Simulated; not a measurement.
**Run report: HfS2, band-structure calculation (part 2 of 2)**

The same run, continued: HfS2 (P-3m1, 3 atoms in the cell); DFT, HSE06, plane waves, PAW, no spin polarisation; cutoff 420 eV, 6×6×4 k-mesh, fixed occupations. The structure was built on a prototype by a generator. The geometry comes from this level: r2scan-rvv10 (a point of a series of strains). It belongs to a series of runs on one base structure; here: epitaxial_xy strain -3.0%.

Output, continued:
```
  k-point 1: bands = ["-55.8734", "-23.2136", "-23.0482", "-23.0482", "-5.8637", "-5.8080", "-5.7928", "-5.7928", "-5.7787", "-5.7787", "-5.7727", "-5.4158", "-3.7431", "4.1167", "6.2965", "6.2965", "8.0824", "9.2259", "9.2259", "12.1812", "12.1812", "12.9261", "15.9024"]
  k-point 2: bands = ["-55.8734", "-23.2137", "-23.0482", "-23.0482", "-5.8663", "-5.8081", "-5.7928", "-5.7928", "-5.7787", "-5.7787", "-5.7727", "-5.2611", "-3.9898", "4.9112", "6.3194", "6.3194", "6.9571", "9.1540", "9.1540", "12.1588", "12.1588", "13.1250", "16.1476"]
  k-point 23: bands = ["-55.8595", "-23.2719", "-23.2719", "-23.1394", "-5.8101", "-5.8101", "-5.8027", "-5.7950", "-5.7878", "-5.7878", "-5.7775", "-3.5745", "-3.5745", "4.9399", "4.9399", "5.0097", "6.5771", "6.9919", "6.9919", "13.3020", "13.5261", "13.5261", "16.8527"]
```

File bands.tsv:
```
# k_distance	band_0	band_1	band_2	band_3	band_4	band_5	band_6	band_7	band_8	band_9	band_10	band_11	band_12	band_13	band_14	band_15	band_16	band_17	band_18	band_19	band_20	band_21	band_22
# fermi_ev = 9.298845
# lock_threshold_ev = 1e-6
# [0, 0, 0] at k_distance = 0.000000
# [0.5, 0, 0] at k_distance = 1.030162
# [0.3333333333, 0.3333333333, 0] at k_distance = 1.624926
# [0, 0, 0.5] at k_distance = 2.926365
# [0.5, 0, 0.5] at k_distance = 3.956526
# [0.3333333333, 0.3333333333, 0.5] at k_distance = 4.551291
# [0, 0.25, 0.25] at k_distance = 5.381197
# [0, 0.5, 0.5] at k_distance = 5.959988
# levels_relative_to = fermi_ev
# free_energy_ev = -17531.757835
# largest_residual_norms_ev = 3.706e-4 2.588e-4 3.769e-4 3.768e-4 1.440e-3 2.971e-3 1.976e-3 1.956e-3 2.025e-3 2.031e-3 1.735e-3 3.092e-4 3.423e-4 5.880e-4 4.669e-4 4.669e-4 9.061e-4 1.096e-3 1.139e-3 1.083e-3 1.088e-3 1.804e-3 1.638e-3
0.000000	-65.172239	-32.512456	-32.347112	-32.347112	-15.158640	-15.106813	-15.091588	-15.091588	-15.077519	-15.077519	-15.071534	-14.837350	-12.822312	-5.711044	-3.024427	-3.024427	-0.213164	0.000000	0.000000	2.904686	2.904686	3.249688	6.380523
1.030162	-65.159826	-32.670326	-32.445696	-32.420092	-15.139719	-15.098876	-15.096226	-15.092119	-15.080246	-15.075427	-15.074891	-13.309859	-12.691741	-5.716269	-3.527882	-3.078104	-2.845245	-2.410808	-1.435538	1.720782	5.523818	5.745983	7.174677
1.624926	-65.158284	-32.570866	-32.570866	-32.438297	-15.109086	-15.109086	-15.101557	-15.093803	-15.086687	-15.086687	-15.076321	-12.868312	-12.868312	-4.640877	-4.205972	-4.205972	-2.631868	-2.631868	-2.129245	3.796806	4.793505	4.793505	6.779271
2.926365	-65.172213	-32.512522	-32.347072	-32.347072	-15.165162	-15.106917	-15.091607	-15.091607	-15.077505	-15.077505	-15.071536	-14.559936	-13.288693	-4.387597	-2.979456	-2.979456	-2.341733	-0.144816	-0.144816	2.859955	2.859955	3.826190	6.848760
3.956526	-65.159844	-32.670180	-32.445666	-32.420207	-15.138226	-15.098872	-15.096233	-15.091871	-15.080189	-15.075428	-15.074909	-13.410196	-12.554345	-5.822661	-4.189512	-3.018157	-2.989545	-1.212487	-1.147681	1.481592	5.497442	5.790196	6.406346
4.551291	-65.158298	-32.570775	-32.570775	-32.438248	-15.108951	-15.108951	-15.101540	-15.093814	-15.086621	-15.086621	-15.076327	-12.873345	-12.873345	-4.358962	-4.358962	-4.289096	-2.721698	-2.306994	-2.306994	4.003203	4.227213	4.227213	7.553807
5.381197	-65.166037	-32.511868	-32.478708	-32.383897	-15.133244	-15.115729	-15.099987	-15.085967	-15.084710	-15.084009	-15.078000	-13.942619	-12.999299	-4.807663	-3.708267	-3.088077	-2.840266	-0.991129	-0.629820	2.150290	4.372161	4.864167	6.127597
5.959988	-65.159844	-32.670180	-32.445666	-32.420207	-15.138226	-15.098872	-15.096233	-15.091871	-15.080189	-15.075428	-15.074909	-13.410196	-12.554345	-5.822661	-4.189512	-3.018157	-2.989545	-1.212487	-1.147681	1.481592	5.497442	5.790196	6.406346
```

File rho_z.tsv:
```
# z_ang	rho[e/angstrom^3]
# format = dft-planar-average/11
# lattice	3.521387080	-0.000000000	0.000000000
# lattice	-1.760693540	3.049610668	0.000000000
# lattice	0.000000000	0.000000000	5.950199559
# sites	3
# site	72	0.000000000	0.000000000	0.000000000
# site	16	0.000000000	2.033073778	1.485532555
# site	16	1.760693540	1.016536889	4.464667004
0.000000	2.545284e0
0.148755	2.336337e0
0.297510	1.818717e0
0.446265	1.234321e0
0.595020	7.868613e-1
0.743775	5.415009e-1
0.892530	4.493524e-1
1.041285	4.278149e-1
1.190040	4.183757e-1
1.338795	4.016371e-1
1.487550	3.825747e-1
1.636305	3.664200e-1
1.785060	3.461713e-1
1.933815	3.097429e-1
2.082570	2.545104e-1
2.231325	1.910828e-1
2.380080	1.337644e-1
2.528835	9.073882e-2
2.677590	6.273774e-2
2.826345	4.734918e-2
2.975100	4.247467e-2
3.123855	4.734918e-2
3.272610	6.273774e-2
3.421365	9.073882e-2
3.570120	1.337644e-1
3.718875	1.910828e-1
3.867630	2.545104e-1
4.016385	3.097429e-1
4.165140	3.461713e-1
4.313895	3.664200e-1
4.462650	3.825747e-1
4.611405	4.016371e-1
4.760160	4.183757e-1
4.908915	4.278149e-1
5.057670	4.493524e-1
5.206425	5.415009e-1
5.355180	7.868613e-1
5.503935	1.234321e0
5.652690	1.818717e0
5.801445	2.336337e0
```

File v_z.tsv:
```
# z_ang	v_es[eV]	v_tot[eV]
# format = dft-planar-average/11
# xc	hse06
# density_cutoff_ev	1680
# datasets	Hf=:simpson_from_first_knot:soft:fock:shift=0	S=:simpson_from_first_knot:soft:fock:shift=0
# lattice	3.521387080	-0.000000000	0.000000000
# lattice	-1.760693540	3.049610668	0.000000000
# lattice	0.000000000	0.000000000	5.950199559
# sites	3
# site	72	0.000000000	0.000000000	0.000000000
# site	16	0.000000000	2.033073778	1.485532555
# site	16	1.760693540	1.016536889	4.464667004
0.000000	-1.309882e0	-1.212314e1
0.148755	-1.096634e0	-1.179477e1
0.297510	-4.327620e-1	-1.083258e1
0.446265	6.965894e-1	-9.346615e0
0.595020	2.116809e0	-7.628747e0
0.743775	3.220187e0	-6.304328e0
0.892530	3.579348e0	-5.779565e0
1.041285	3.485383e0	-5.833134e0
1.190040	3.515696e0	-5.921691e0
1.338795	3.831656e0	-5.725109e0
1.487550	4.321709e0	-5.168471e0
1.636305	4.987542e0	-4.197911e0
1.785060	5.975550e0	-2.709805e0
1.933815	7.542627e0	-5.444849e-1
2.082570	9.689298e0	2.213162e0
2.231325	1.186832e1	5.048752e0
2.380080	1.345115e1	7.291325e0
2.528835	1.437697e1	8.823521e0
2.677590	1.491185e1	9.895084e0
2.826345	1.519159e1	1.052129e1
2.975100	1.527838e1	1.071745e1
3.123855	1.519159e1	1.052129e1
3.272610	1.491185e1	9.895084e0
3.421365	1.437697e1	8.823521e0
3.570120	1.345115e1	7.291325e0
3.718875	1.186832e1	5.048752e0
3.867630	9.689298e0	2.213162e0
4.016385	7.542627e0	-5.444849e-1
4.165140	5.975550e0	-2.709805e0
4.313895	4.987542e0	-4.197911e0
4.462650	4.321709e0	-5.168471e0
4.611405	3.831656e0	-5.725109e0
4.760160	3.515696e0	-5.921691e0
4.908915	3.485383e0	-5.833134e0
5.057670	3.579348e0	-5.779565e0
5.206425	3.220187e0	-6.304328e0
5.355180	2.116809e0	-7.628747e0
5.503935	6.965894e-1	-9.346615e0
5.652690	-4.327620e-1	-1.083258e1
5.801445	-1.096634e0	-1.179477e1
```

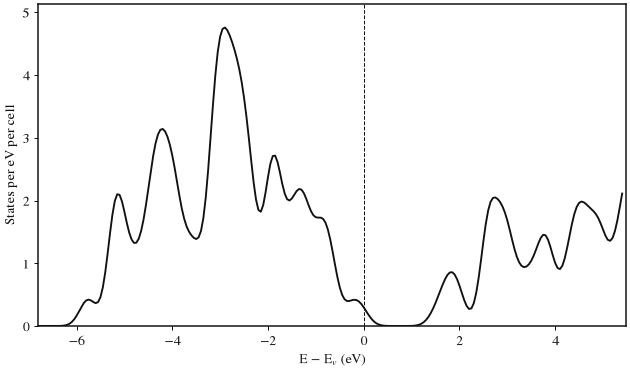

Density of states (the curve is built from the levels of the k mesh with Gaussians 0.4 eV wide, which also blur the band edges), with energies from the valence-band top. There is a gap of 1.48 eV on the k-point mesh. Small ripples come from the finite k-point mesh.

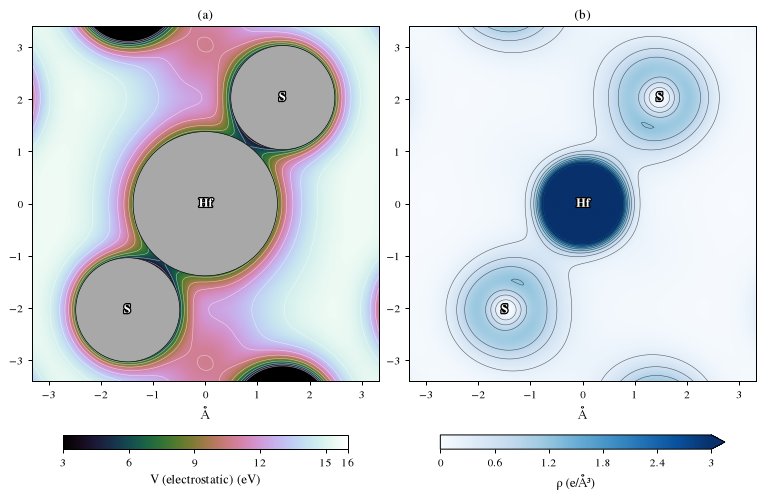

(a) electrostatic potential (local pseudopotential plus Hartree) felt by an electron; (b) valence charge density (pseudo) on the (110) plane of the conventional cell. Grey discs, where drawn, cover atomic cores. The section cuts through Hf and S sites. Hf–S (2.52 Å): ρ at the midpoint is about 0.49 e/Å³. Away from the nuclei the density in this plane falls to 0.01 e/Å³ at its lowest. Outside the cores the potential energy rises away from the atoms and is highest about 2.2 Å from the nearest atoms; outside the discs it spans about 12 eV, and its zero is arbitrary. In a PAW calculation such maps are meaningful between the atoms, not at the nuclei.

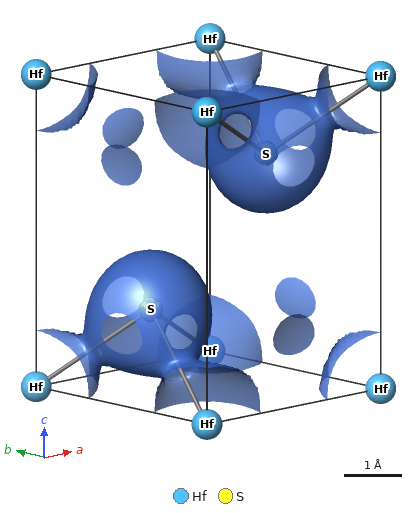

Isosurface of the valence pseudo-density at 0.4 e/Å³ (blue), seen at an oblique angle. Sticks mark near contacts. The outline is the cell set on symmetry axes. At this value the density is joined into sheets; it holds about 85 % of the electrons treated as valence (semicore included). On the grid the lowest density along these lines, outside the cores, is 0.48 e/Å³ (Hf–S, 2.52 Å).

The run was set up as follows.

The input:
```yaml
crystal:
  lattice:
    - [3.5213870797, 0.0, 0.0]
    - [-1.7606935398, 3.0496106676, 0.0]
    - [0.0, 0.0, 5.9501995588]
  atoms:
    - { symbol: Hf, position: [0.0, 0.0, 0.0] }
    - { symbol: S, position: [0.3333333333, 0.6666666667, 0.2496609635] }
    - { symbol: S, position: [0.6666666667, 0.3333333333, 0.7503390365] }
kpoints:
  mp_grid: { grid: [6, 6, 4] }
  band_path:
    path:
      - [0.0, 0.0, 0.0]
      - [0.5, 0.0, 0.0]
      - [0.3333333333, 0.3333333333, 0.0]
      - [0.0, 0.0, 0.5]
      - [0.5, 0.0, 0.5]
      - [0.3333333333, 0.3333333333, 0.5]
      - [0.0, 0.25, 0.25]
      - [0.0, 0.5, 0.5]
    npoints: 1
hamiltonian:
  xc: hse06
scf:
  occupations: { method: fixed }
  n_extra_bands: 4
output:
  forces: true
  stress: true
  eigenvalues: true
  write_density: true
  write_potential: true
  elf: true
  volumetric_format: npy
```

Summary:

```tsv
quantity	value
outcome	converged
space group (tolerance 0.01 Å)	P-3m1 (164)
electrons treated	38
free energy	−17531.7578 eV
Fermi energy	9.299 eV
gap on the k-point mesh	1.48 eV
pressure	5.34 GPa
largest force (length of the vector)	0.059 eV/Å
hardware	1 × NVIDIA H100 80GB HBM3, 2 threads of AMD EPYC (Zen 3), 264 GiB of memory available, shared host
wall time	29 s (CPU time 42 s)
peak memory	2.6 GiB
```

Notes:

The program warns: the exchange loop's threshold is looser than advised for the stress; the SCF threshold is looser than advised for the printed stress. Spin–orbit coupling is left out, which matters for Hf.
